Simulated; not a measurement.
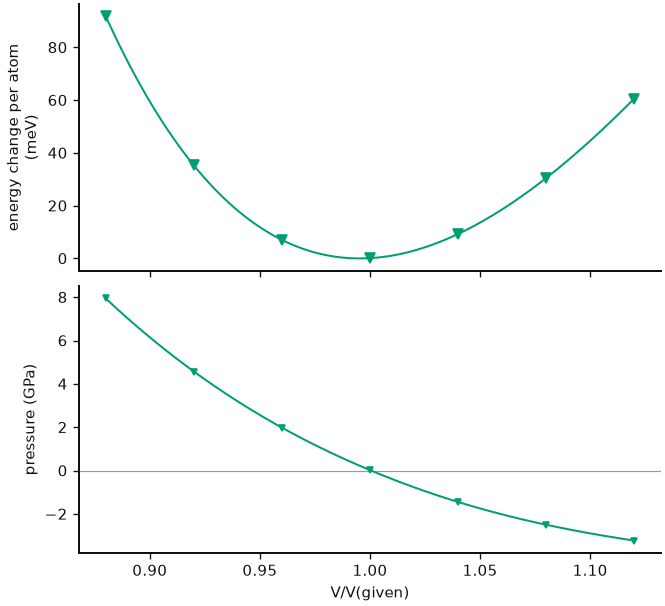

The picture above shows the energy change per atom and pressure against V/V(given) for La, space group Fd-3m (No. 227).

Starting cell:
```
CELL_PARAMETERS angstrom
0.00000 3.34351 3.34351
3.34351 0.00000 3.34351
3.34351 3.34351 0.00000
ATOMIC_POSITIONS crystal
La 0.12500 0.12500 0.12500
La 0.87500 0.87500 0.87500
```

Computed with an electronic-structure code: plane-wave DFT, scalar-relativistic PAW made under PBE with cores redone for the functional, no dispersion; the given relaxed cell is scaled uniformly, energy at zero smearing counts from the unscaled cell, pressure at the given Fermi-Dirac smearing is positive in compression. Level: PBE, no spin polarisation.

- wave cutoff: 420 eV
- smearing width: 0.1 eV
- k mesh: 13×13×13

V(given) is 37.38 Å³/atom.

The numbers behind the figure:

| V/V(given) | energy change per atom (meV) | pressure (GPa) |
| --- | --- | --- |
| 0.88 | 91.72 | 7.94 |
| 0.92 | 35.39 | 4.57 |
| 0.96 | 6.98 | 1.98 |
| 1.00 | 0.00 | 0.02 |
| 1.04 | 9.27 | −1.45 |
| 1.08 | 30.60 | −2.50 |
| 1.12 | 60.52 | −3.23 |

Timing: 7 timed runs behind this (PBE equation of state; inputs of 2 atoms) needed 13 to 20 s of wall time each (median 16 s), on one thread (processor not recorded). The program was a development build.
